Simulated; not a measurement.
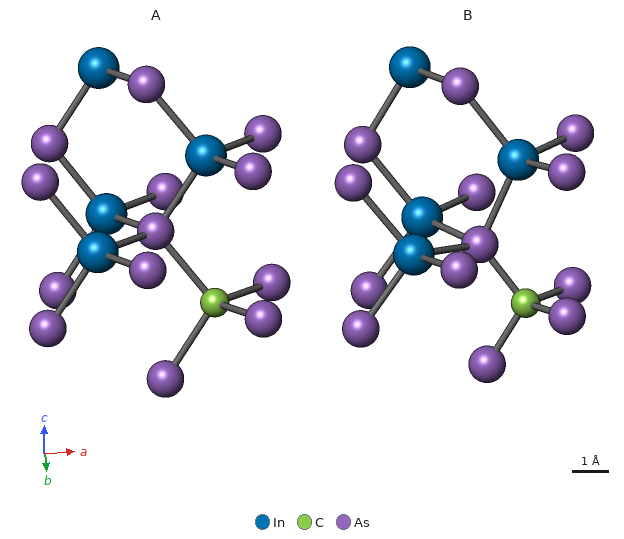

Two geometries of a defect cell of composition In31CAs32, drawn at one scale. One is the start of a relaxation, the other its converged end. Style: ball-and-stick. Shown: the atoms within 5.0 Å of the atom that moves most (axes of the cell of the calculation (origin shifted)), from a free direction.

The calculation used an electronic-structure code, DFT, PBEsol, PAW, plane waves. Set-up: plane-wave cutoff 420 eV; k-point mesh 1 × 1 × 1; mesh shifted by (0.25, 0.25, 0.25); collinear spin; atoms relaxed in a fixed cell; force threshold 0.03 eV/Å; at most 80 steps.

Q: Which of the two is the end point?

A: Structure B is the relaxed one. An As atom moves most: 0.52 Å along [1 1 −1]. By element the largest moves are As 0.52 Å, In 0.20 Å, C 0.04 Å. The cell doesn't change. Near-neighbour distances that change, for instance: As–C 2.651 → 2.119 Å, As–C 2.609 → 2.120 Å, As–C 2.588 → 2.123 Å, As–In 2.646 → 2.747 Å. Bond angles that change, for instance: As–In–As 108.0° → 118.6°, In–As–In 110.0° → 99.7°, As–In–As 109.3° → 118.8°. The energy falls by 2.367 eV per cell of the calculation in 5 geometry steps. The largest force component goes from 1.2 to 0.022 eV/Å.

Time and hardware: the PBEsol relaxation behind this (64 atoms in its input) needed 23 s (wall time) on one NVIDIA GB300 GPU, with 8 threads of Arm Neoverse V2. The command was `dft run in.yaml --threads 8 --pin off --max-ram 118750MiB --runs-dir r --events-out ev --progress --plain --backend cuda --devices 0,`. The host was shared, and the program was a development build.
